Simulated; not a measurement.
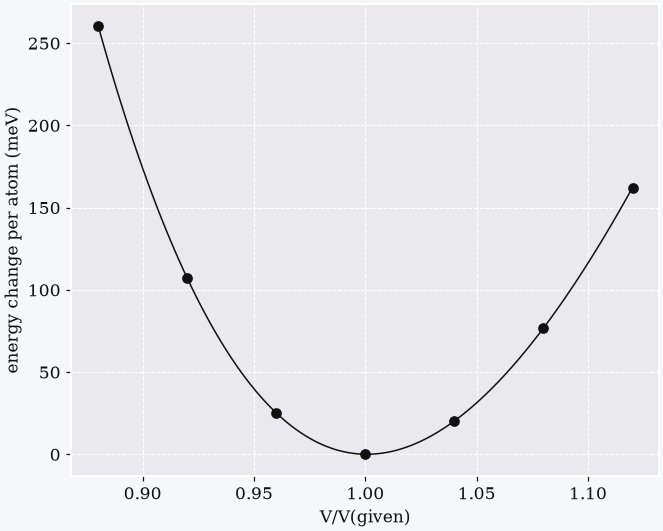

The plot gives the computed energy change per atom against V/V(given).

Calculation: plane-wave DFT, scalar-relativistic PAW made under PBE with cores redone for the functional, no dispersion; the given relaxed cell is scaled uniformly, energy at zero smearing counts from the unscaled cell, pressure at the given Fermi-Dirac smearing is positive in compression. Level: PBE, no spin polarisation.

**For which of these solids was it computed?**
A. Os, Pm-3m (No. 221), 16.7 Å³/atom
B. Sn, P6_3/mmc (No. 194), 27.7 Å³/atom
C. Rh, Pm-3m (No. 221), 16.3 Å³/atom

A, Os: energy change per atom from 0 meV to 261 meV, V0 16.74 Å³/atom, B0 270 GPa. The others give: Rh, energy change per atom from 0 meV to 165 meV, V0 16.29 Å³/atom, B0 184 GPa; Sn, energy change per atom from 0.00 meV to 73.05 meV, V0 27.73 Å³/atom, B0 45.7 GPa.

Time and hardware: 21 timed runs behind this (PBE equation of state) needed 2.5 to 8.6 s of wall time each (median 3.2 s), on one thread of Intel Xeon Platinum 8259CL (Skylake/Cascade Lake). The hosts were shared, and the program was a development build.
